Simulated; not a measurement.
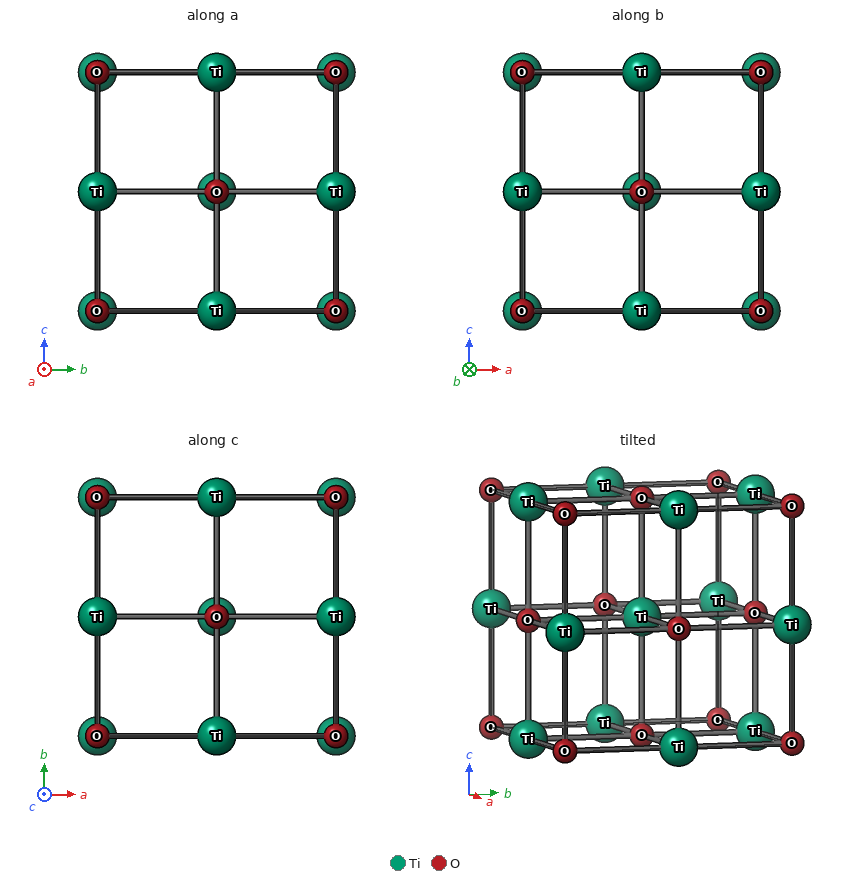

An orthographic ball-and-stick view of the structure, along the a axis, along the b axis, along the c axis and slightly off an axis. The outline marks the conventional unit cell.

Lattice parameters: a = 4.279 Å, b = 4.279 Å, c = 4.279 Å, α = 90.00°, β = 90.00°, γ = 90.00°. Put a along x and b in the xy plane.

Q: Write the structure as a POSCAR file.

A:
```
Ti O
1.0
     4.279    0.000    0.000
     0.000    4.279    0.000
     0.000    0.000    4.279
Ti O
4 4
Direct
  0.5000 0.0000 0.0000
  0.5000 0.5000 0.5000
  0.0000 0.0000 0.5000
  0.0000 0.5000 0.0000
  0.0000 0.0000 0.0000
  0.0000 0.5000 0.5000
  0.5000 0.0000 0.5000
  0.5000 0.5000 0.0000
```

Starting structure: a structure type filled with these elements by a generator (whether the compound takes this form wasn't checked). The cell was then strained or its atoms displaced on purpose. The program was used for an electronic-structure calculation on it.

At this level of theory the cell isn't at rest (stretched, at -9 GPa), so its distances can differ from those at equilibrium, the more so the softer the solid.

Time and hardware: the PBEsol single point behind this (2 atoms in its input) took 0.81 s of wall time on 4 threads (processor not recorded). The program was a development build.
